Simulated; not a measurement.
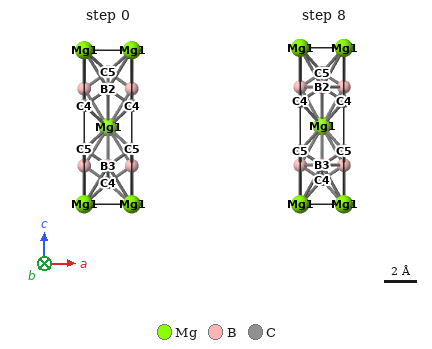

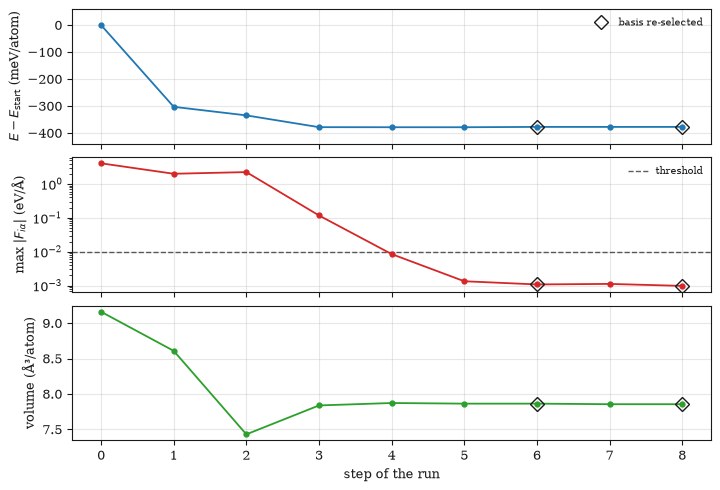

First and last geometry of a relaxation of crystalline MgB₂C₂ (built on the BaCu2S2-139 type type), with the history of the run. The picture is a ball-and-stick view of the conventional cell (2 times the calculation's cell), seen along the b axis. Lengths and directions refer to the drawn axes.

The calculation used DFT, PBEsol, plane waves, PAW.

Input
```yaml
crystal:
  lattice:
    - [-1.5229345, 1.5229345, 4.93737165]
    - [1.5229345, -1.5229345, 4.93737165]
    - [1.5229345, 1.5229345, -4.93737165]
  atoms:
    - { symbol: Mg, position: [0.0, 0.0, 0.0] }
    - { symbol: B, position: [0.75, 0.25, 0.5] }
    - { symbol: B, position: [0.25, 0.75, 0.5] }
    - { symbol: C, position: [0.64101112, 0.64101112, 0.0] }
    - { symbol: C, position: [0.35898888, 0.35898888, 0.0] }
kpoints:
  mp_grid: { grid: [10, 10, 10] }
hamiltonian:
  xc: pbesol
scf:
  occupations: { method: fermi_dirac, width: 0.03 }
relax:
  f_tol: 0.01
  cell: {}
  max_steps: 120
output:
  write_density: true
  write_potential: true
  elf: true
  volumetric_format: npy
```

Launched with:
```bash
dft run input.yaml --threads 2 --pin off --max-ram 2211MiB --backend cpu --events-out ev --progress --plain --runs-dir out
```

Read the history and describe the run.

Answer. It converged. The energy falls by 377 meV per atom in 6 accepted moves (8 points after the start). Largest force component: 4.1 eV/Å at the start, 0.00098 eV/Å at the end. The pressure goes from −33.26 to 0.00 GPa. At 2 points the geometry stayed and the basis and grid were re-selected for the new cell (energy shift of 1.2 meV per atom at most each time). The largest moves relative to the cell, 0.17 Å, are those of C4 and C5. C4 goes along +c. Mg and B stay in place. The volume changes by −14.2 %, with a = b 3.046 → 2.800 Å (−8.1 %), c 9.875 → 10.023 Å (+1.5 %). Some distances before and after: Mg1–Mg1 3.046 → 2.800 Å, B2–C4 1.865 → 1.676 Å, B2–B3 2.154 → 1.980 Å, Mg1–B2 2.901 → 2.870 Å. Bond angles that change, for instance: C4–B3–C4 109.5° → 113.3°. The space group stays I4/mmm (No. 139).

```json
{"step": "0", "E − E(0), meV/atom": "0.00", "largest force component, eV/Å": "4.0827", "pressure, GPa": "-33.26", "volume, Å³/atom": "9.161", "note": ""}
{"step": "1", "E − E(0), meV/atom": "-302.87", "largest force component, eV/Å": "2.0068", "pressure, GPa": "-20.54", "volume, Å³/atom": "8.609", "note": ""}
{"step": "2", "E − E(0), meV/atom": "-334.61", "largest force component, eV/Å": "2.2483", "pressure, GPa": "19.38", "volume, Å³/atom": "7.430", "note": ""}
{"step": "3", "E − E(0), meV/atom": "-378.26", "largest force component, eV/Å": "0.1177", "pressure, GPa": "-0.11", "volume, Å³/atom": "7.838", "note": ""}
{"step": "4", "E − E(0), meV/atom": "-378.50", "largest force component, eV/Å": "0.0085", "pressure, GPa": "-0.16", "volume, Å³/atom": "7.873", "note": ""}
{"step": "5", "E − E(0), meV/atom": "-378.54", "largest force component, eV/Å": "0.0013", "pressure, GPa": "-0.01", "volume, Å³/atom": "7.864", "note": ""}
{"step": "6", "E − E(0), meV/atom": "-377.29", "largest force component, eV/Å": "0.0011", "pressure, GPa": "-0.20", "volume, Å³/atom": "7.864", "note": "same geometry, new basis"}
{"step": "7", "E − E(0), meV/atom": "-377.32", "largest force component, eV/Å": "0.0011", "pressure, GPa": "0.00", "volume, Å³/atom": "7.856", "note": ""}
{"step": "8", "E − E(0), meV/atom": "-377.29", "largest force component, eV/Å": "0.0010", "pressure, GPa": "0.00", "volume, Å³/atom": "7.856", "note": "same geometry, new basis"}
```

Cost: the PBEsol relaxation behind this (5 atoms in its input) needed 7.1 s of wall time on 2 threads of AMD EPYC 9R45 (Zen 5), with a peak memory of 0.45 GiB. The host was shared with other jobs. The program was a development build.
